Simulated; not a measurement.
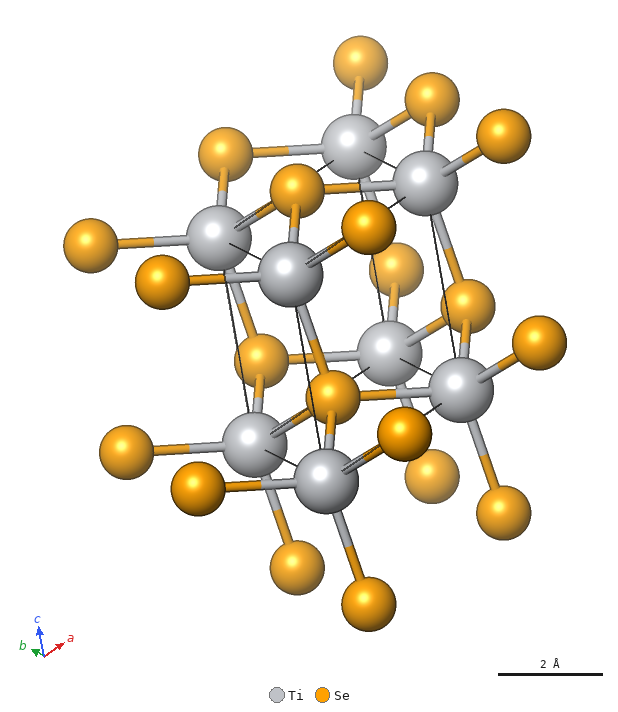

An orthographic ball-and-stick view of the structure, slightly off an axis. The edges of the simulation cell are marked. Some atoms of the next cells are drawn as well.

```yaml
crystal:
  lattice:
    - [0.00000, 3.00666, 3.00666]
    - [3.00666, 0.00000, 3.00666]
    - [3.00666, 3.00666, 0.00000]
  atoms:
    - { symbol: Ti, position: [0.00000, 0.00000, 0.00000] }
    - { symbol: Se, position: [0.25000, 0.25000, 0.25000] }
```

Electronic-structure method: DFT, PAW plane waves, PBE+U. Parameters: a 420 eV plane-wave basis, a 7×7×7 grid in reciprocal space, Fermi-Dirac smearing of 0.01 eV, U_eff = 6.84 eV on Ti d, collinear spins. The state is ferromagnetic.

### What charge does Bader's analysis assign to each element?

Ti +1.41 e; Se -1.41 e.

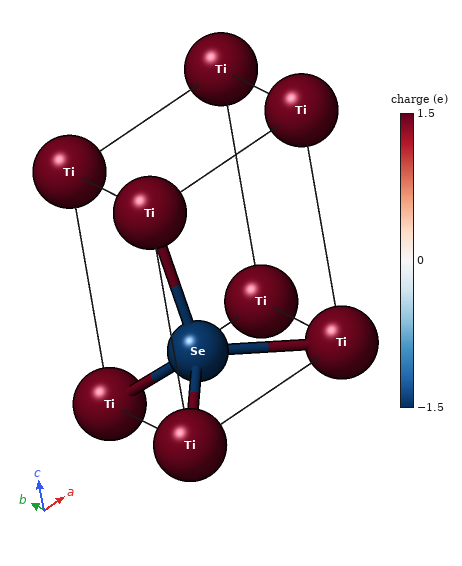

The atoms coloured by those charges.

This is a generated cell, made by putting these elements into a known structure type (the compound may or may not exist in this form), not relaxed. It was the input of a calculation with the program.

At this level of theory the cell isn't at rest (compressed, at 9 GPa), so its distances can differ from those at equilibrium, the more so the softer the solid, and its magnetic state may change on relaxation.

Timing: the run behind this (2 atoms in its input) took 21 s (wall time) on one thread (processor not recorded). The program was a development build.
